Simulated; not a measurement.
Input file:

```
crystal:
  lattice:
    - [-1.5264659104, 1.5264659104, 1.5264659104]
    - [1.5264659104, -1.5264659104, 1.5264659104]
    - [1.5264659104, 1.5264659104, -1.5264659104]
  atoms:
    - { symbol: Ru, position: [0.0, 0.0, 0.0] }
basis:
  ecutwfc: 420
kpoints:
  mp_grid: { grid: [20, 20, 20] }
hamiltonian:
  xc: pbe
scf:
  occupations: { method: gaussian, width: 0.1 }
output:
  forces: true
  stress: true
  eigenvalues: true
  write_density: true
  write_potential: true
  elf: true
  volumetric_format: npy
relax:
  adjacent_minimum: "off"
  f_tol: 0.005
  max_steps: 80
  cell: { stress_tol: 0.05 }
```

Run with:

```sh
dft run input.yaml --threads 1 --pin off --max-ram 2560MiB --backend cpu --events-out ev --progress --plain --runs-dir out
```

Below, planes, directions and counts refer to the conventional cell (a = 3.05 Å, b = 3.05 Å, c = 3.05 Å, α = 90.00°, β = 90.00°, γ = 90.00°).

The fields are those of the relaxed geometry.

Space group Im-3m; a generated structure, not necessarily the stable one; computed without spin polarisation.

The calculation used an electronic-structure code, DFT PBE, scalar-relativistic, plane waves, PAW.

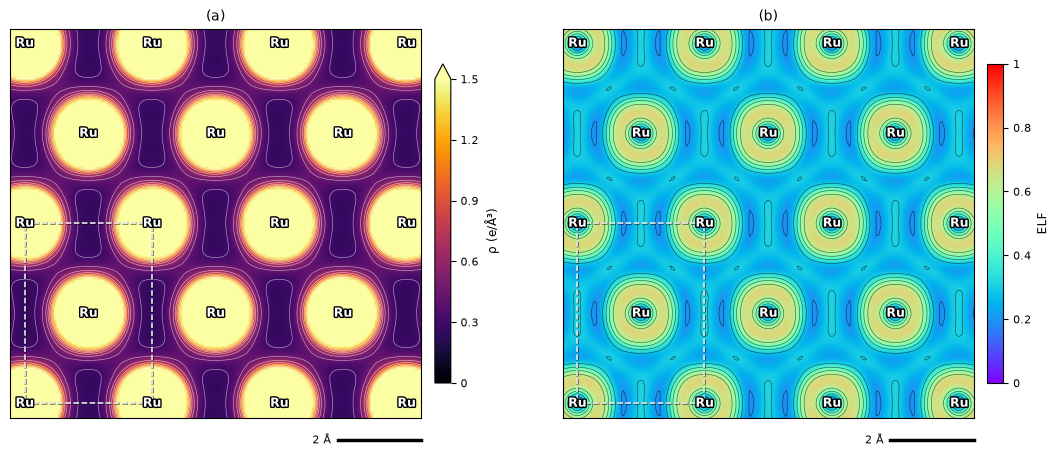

Ru. (a) valence electron density; (b) electron localisation function on the (011̄) plane of the conventional cell.

Q: Describe what can be read from this map.

A: The plane passes through Ru nuclei.
Ru–Ru (2.64 Å): the density is about 0.42 e/Å³ at the midpoint; the ELF is about 0.30 at the midpoint; no shared electron pair shows on this line.
Between the atoms the lowest density in this plane is 0.25 e/Å³.
The features right at Ru lie inside the PAW spheres, where the map follows smoothed inner orbitals and isn't to be read closely.

Run time: the PBE cell relaxation behind this took 19 s (wall time) on one thread of Arm Neoverse N1, with a peak memory of 0.33 GiB. The host was shared, so the time is rough. The program was a development build.
